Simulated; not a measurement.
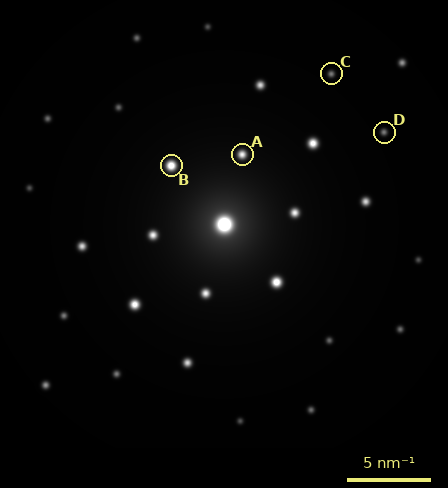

The pattern is a kinematic simulation for 100 kV electrons (no multiple scattering; isotropic B = 0.3 Å²). The zone axis points towards the electron source and the pattern is seen from the source side.

Crystal: Rh, space group P6_3/mmc (No. 194), a = 2.762 Å, c = 9.007 Å (hexagonal axes). Structure: the input geometry of an electronic-structure calculation (not necessarily at equilibrium); the starting structure was generated, so it need not be a known form of this composition.

Spot A is indexed -1 1 1 and spot B -1 0 2.

### Give hkl for C, D.

C = 3A − B = -2 3 1 (d = 0.900 Å). D = 3A − 2B = -1 3 -1 (d = 0.900 Å).

### Which zone axis is this?

The cross product of A and B is parallel to [211]; every spot obeys hu + kv + lw = 0.

### What are the spacings of A and B and the angle between them?

d(A) = 2.312 Å, d(B) = 2.112 Å, and the angle is 56.8°.

The run behind this (4 atoms in its input) needed 4 s of wall time on 2 threads of Arm Neoverse V1. The host was shared with other jobs. The program was a development build.
